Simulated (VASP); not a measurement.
## CdSe: geometry relaxation (part 1 of 2)

- system: CdSe (F-43m, 2 atoms in the cell)
- method: Kohn-Sham DFT of a periodic cell, PBEsol, VASP PAW PBE potentials, recommended, no spin polarisation (VASP 6.6.1)

The structure was built on a prototype by a generator; it need not be a known phase.

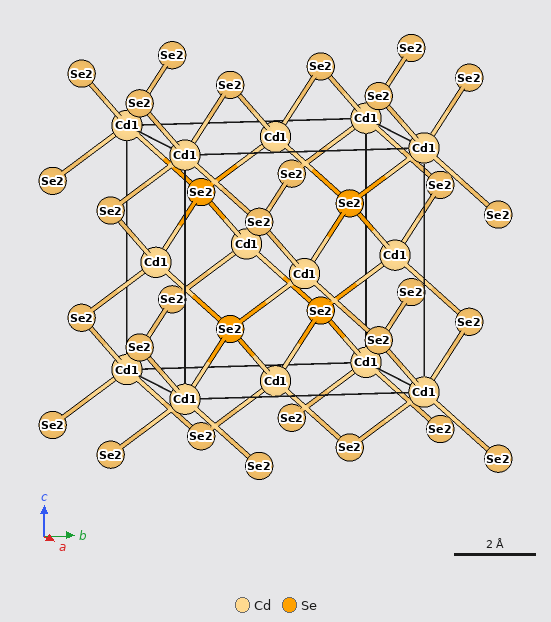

Fig. 1: The starting structure (ball-and-stick view of the cell 4 times as large as that of the calculation, set on its symmetry axes, seen slightly off an axis; neighbours outside the cell are drawn fainter; atoms are numbered from 1 in the order of the input). An atom can appear more than once, as a periodic image. Near neighbours in the periodic cell (some may lie outside the picture): Cd has 4 Se at 2.66 Å; Se has 4 Cd at 2.66 Å.

Summary:

| quantity | value |
| --- | --- |
| outcome | converged |
| space group (tolerance 0.01 Å) | F-43m (216) |
| electrons treated | 18 |
| free energy | −6.1778 eV |
| gap on the k-point mesh | 0.47 eV |
| pressure | 0.02 GPa |
| final volume | 56.53 Å³ |
| largest force (length of the vector) at the end | under 0.001 eV/Å |
| final cell | a = 4.308 Å, b = 4.308 Å, c = 4.308 Å, α = 60.00°, β = 60.00°, γ = 60.00° |
| hardware | 2 threads of Intel Xeon @ 2.90GHz (Ice Lake), 64 GiB of memory available, shared host |
| wall time | 45 s (CPU time 76 s) |
| peak memory | 0.22 GiB |

INCAR:
```
PREC = Accurate ; ENCUT = 600
EDIFF = 1E-6 ; ISMEAR = 0
SIGMA = 0.03 ; LREAL = F
LASPH = T ; NELM = 80
ALGO = Normal ; ISIF = 3
LWAVE = F ; LCHARG = F
GGA = PS ; IBRION = 2
NSW = 90 ; EDIFFG = -0.01
KPAR = 2
```

KPOINTS:
```
Automatic mesh
0
Gamma
  8 8 8
```

POSCAR:
```
CdSe
1.0
    0.0000000000      3.0702712000      3.0702712000
    3.0702712000      0.0000000000      3.0702712000
    3.0702712000      3.0702712000      0.0000000000
Cd Se
1 1
Direct
    0.0000000000      0.0000000000      0.0000000000
    0.2500000000      0.2500000000      0.2500000000
```

Launched with:
```bash
cat potpaw_PBE.64/Cd/POTCAR potpaw_PBE.64/Se/POTCAR > POTCAR
mpirun -np 2 vasp_std > vasp.out
```

OSZICAR:
```
N       E                     dE             d eps       ncg     rms          rms(c)
DAV:   1     0.118115058276E+03    0.11812E+03   -0.95489E+03   754   0.138E+03
DAV:   2    -0.123951097799E+01   -0.11935E+03   -0.11300E+03   854   0.303E+02
DAV:   3    -0.652659150877E+01   -0.52871E+01   -0.52728E+01   899   0.658E+01
DAV:   4    -0.655520651751E+01   -0.28615E-01   -0.28612E-01   809   0.486E+00
DAV:   5    -0.655537951631E+01   -0.17300E-03   -0.17300E-03   889   0.346E-01    0.558E+00
DAV:   6    -0.619622874507E+01    0.35915E+00   -0.72102E-01  1013   0.118E+01    0.453E+00
DAV:   7    -0.617432525858E+01    0.21903E-01   -0.14050E-01   799   0.297E+00    0.211E+00
DAV:   8    -0.617295107174E+01    0.13742E-02   -0.13906E-02   819   0.177E+00    0.208E-01
DAV:   9    -0.617282849562E+01    0.12258E-03   -0.20974E-03   869   0.699E-01    0.460E-02
DAV:  10    -0.617283772243E+01   -0.92268E-05   -0.22627E-04   799   0.234E-01    0.392E-02
DAV:  11    -0.617286426024E+01   -0.26538E-04   -0.56504E-05   769   0.697E-02    0.169E-02
DAV:  12    -0.617286264947E+01    0.16108E-05   -0.81437E-06   839   0.429E-02    0.504E-03
DAV:  13    -0.617286311293E+01   -0.46346E-06   -0.16138E-06   703   0.822E-03
   1 F= -.61728631E+01 E0= -.61728631E+01  d E =-.617286E+01
       N       E                     dE             d eps       ncg     rms          rms(c)
DAV:   1    -0.633471264686E+01   -0.16185E+00   -0.31887E+00   844   0.236E+01    0.273E+00
DAV:   2    -0.619221337400E+01    0.14250E+00   -0.38175E-01   829   0.100E+01    0.895E-01
DAV:   3    -0.617871368530E+01    0.13500E-01   -0.38715E-02   784   0.214E+00    0.748E-01
DAV:   4    -0.617743192700E+01    0.12818E-02   -0.27245E-03   779   0.552E-01    0.125E-01
DAV:   5    -0.617736593888E+01    0.65988E-04   -0.38593E-04   864   0.304E-01    0.758E-02
DAV:   6    -0.617737647531E+01   -0.10536E-04   -0.77257E-05   809   0.114E-01    0.190E-02
DAV:   7    -0.617737653458E+01   -0.59270E-07   -0.20530E-06   860   0.128E-02
   2 F= -.61773765E+01 E0= -.61773765E+01  d E =-.451342E-02
       N       E                     dE             d eps       ncg     rms          rms(c)
DAV:   1    -0.618510693815E+01   -0.77305E-02   -0.15157E-01   834   0.526E+00    0.632E-01
DAV:   2    -0.617857747243E+01    0.65295E-02   -0.16574E-02   814   0.207E+00    0.217E-01
DAV:   3    -0.617788748614E+01    0.68999E-03   -0.18387E-03   799   0.492E-01    0.186E-01
DAV:   4    -0.617780608786E+01    0.81398E-04   -0.13035E-04   764   0.114E-01    0.298E-02
DAV:   5    -0.617780022480E+01    0.58631E-05   -0.26893E-05   874   0.798E-02    0.101E-02
DAV:   6    -0.617779990025E+01    0.32455E-06   -0.44757E-06   764   0.309E-02
   3 F= -.61777999E+01 E0= -.61777999E+01  d E =-.493679E-02
```

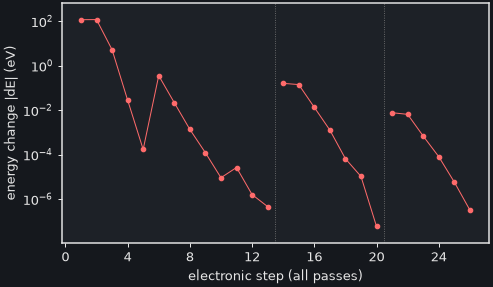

Fig. 2: Convergence of the self-consistent field: energy change |dE| against the electronic step. Each stretch between dotted lines is the SCF of one geometry step of a relaxation. The 3 ionic steps take 6 to 13 electronic steps each. The density is held fixed in the first few steps, and dE rises again when its update begins.

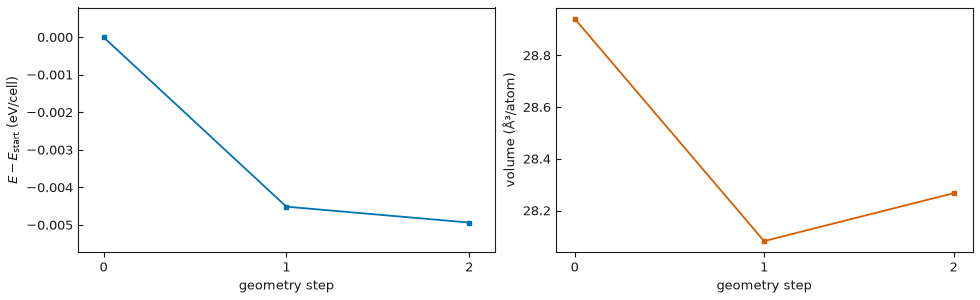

Fig. 3: Progress of the relaxation, step by step (steps are counted from 0).

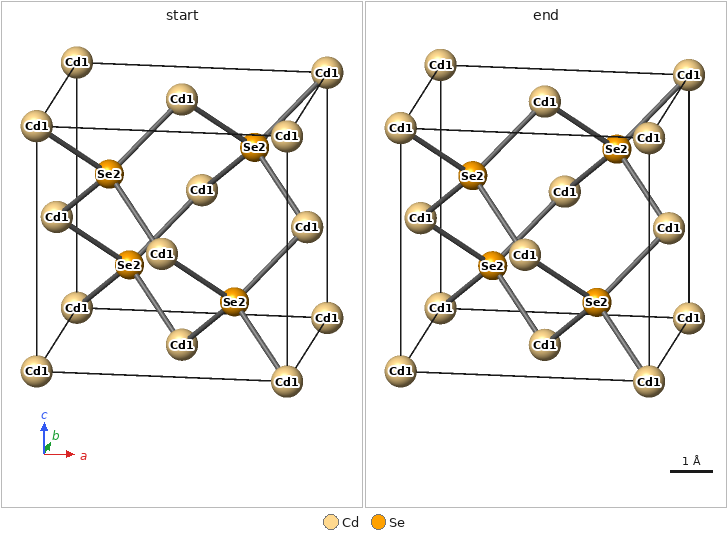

Fig. 4: Before (left) and after (right) the relaxation, at one scale (ball-and-stick view of the cell 4 times as large as that of the calculation, set on its symmetry axes, seen at an oblique angle). After 2 geometry steps the energy has fallen by 4.9 meV per cell of the calculation. All forces vanish by symmetry, so only the cell relaxes. No atom moves by more than 0.005 Å relative to the cell. Cell: a = b = c 6.141 → 6.092 Å (−0.8 %). Volume −2.3 %. Among the contacts that change: Cd1–Se2 2.659 → 2.638 Å. The space group stays F-43m (No. 216). (Atoms are counted from 1 in the order of the input.)

Parts of OUTCAR:
```
PREC = Accurate
   ENCUT = 600
   EDIFF = 1E-6
   ISMEAR = 0
   LREAL = F
   LASPH = T
   NELM = 80
   ISIF = 3
   GGA = PS
   IBRION = 2
   NSW = 90
   EDIFFG = -0.01

 ion  position               nearest neighbor table
   1  0.000  0.000  0.000-   2 2.66   2 2.66   2 2.66   2 2.66
   2  0.250  0.250  0.250-   1 2.66   1 2.66   1 2.66   1 2.66

  LATTYP: Found a face centered cubic cell.
 ALAT       =     6.1405424000

  Lattice vectors:

 A1 = (   0.0000000000,   3.0702712000,   3.0702712000)
 A2 = (   3.0702712000,   0.0000000000,   3.0702712000)
 A3 = (   3.0702712000,   3.0702712000,   0.0000000000)

Analysis of symmetry for initial positions (statically):
=====================================================================
 Subroutine PRICEL returns:
 Original cell was already a primitive cell.

 Routine SETGRP: Setting up the symmetry group for a
 face centered cubic supercell.

 Subroutine GETGRP returns: Found 24 space group operations
 (whereof 24 operations were pure point group operations)
 out of a pool of 48 trial point group operations.

The static configuration has the point symmetry T_d .

Analysis of symmetry for dynamics (positions and initial velocities):
=====================================================================
 Subroutine PRICEL returns:
 Original cell was already a primitive cell.

 Routine SETGRP: Setting up the symmetry group for a
 face centered cubic supercell.

 Subroutine GETGRP returns: Found 24 space group operations
 (whereof 24 operations were pure point group operations)
 out of a pool of 48 trial point group operations.

The dynamic configuration has the point symmetry T_d .

 Subroutine INISYM returns: Found 24 space group operations
 (whereof 24 operations are pure point group operations),
 and found     1 'primitive' translations

----------------------------------------------------------------------------------------

                                     Primitive cell

  volume of cell :      57.8842

  direct lattice vectors                    reciprocal lattice vectors
     0.000000000  3.070271200  3.070271200    -0.162852063  0.162852063  0.162852063
     3.070271200  0.000000000  3.070271200     0.162852063 -0.162852063  0.162852063
     3.070271200  3.070271200  0.000000000     0.162852063  0.162852063 -0.162852063

  length of vectors
     4.342019171  4.342019171  4.342019171     0.282068048  0.282068048  0.282068048

  position of ions in fractional coordinates (direct lattice)
     0.000000000  0.000000000  0.000000000
     0.250000000  0.250000000  0.250000000

  ion indices of the primitive-cell ions
   primitive index   ion index
                 1           1
                 2           2

----------------------------------------------------------------------------------------

 KPOINTS: Automatic mesh

Automatic generation of k-mesh.
 Grid dimensions read from file:
 generate k-points for:    8    8    8

 Generating k-lattice:

  Cartesian coordinates                     Fractional coordinates (reciprocal lattice)
    -0.020356508  0.020356508  0.020356508     0.125000000  0.000000000  0.000000000
     0.020356508 -0.020356508  0.020356508     0.000000000  0.125000000  0.000000000
     0.020356508  0.020356508 -0.020356508     0.000000000  0.000000000  0.125000000

  Length of vectors
     0.035258506  0.035258506  0.035258506

  Shift w.r.t. Gamma in fractional coordinates (k-lattice)
     0.000000000  0.000000000  0.000000000

 Subroutine IBZKPT returns following result:
 ===========================================

 Found     29 irreducible k-points:

 Following reciprocal coordinates:
            Coordinates               Weight
  0.000000  0.000000  0.000000      1.000000
  0.125000  0.000000  0.000000      8.000000
  0.250000  0.000000  0.000000      8.000000
  0.375000  0.000000  0.000000      8.000000
  0.500000  0.000000  0.000000      4.000000
  0.125000  0.125000  0.000000      6.000000
  0.250000  0.125000  0.000000     24.000000
  0.375000  0.125000  0.000000     24.000000
  0.500000  0.125000  0.000000     24.000000
 -0.375000  0.125000  0.000000     24.000000
 -0.250000  0.125000  0.000000     24.000000
 -0.125000  0.125000  0.000000     12.000000
  0.250000  0.250000  0.000000      6.000000
  0.375000  0.250000  0.000000     24.000000
  0.500000  0.250000  0.000000     24.000000
 -0.375000  0.250000  0.000000     24.000000
 -0.250000  0.250000  0.000000     12.000000
  0.375000  0.375000  0.000000      6.000000
  0.500000  0.375000  0.000000     24.000000
 -0.375000  0.375000  0.000000     12.000000
  0.500000  0.500000  0.000000      3.000000
  0.375000  0.250000  0.125000     24.000000
  0.500000  0.250000  0.125000     48.000000
 -0.375000  0.250000  0.125000     24.000000
 [... further k-points ...]
```
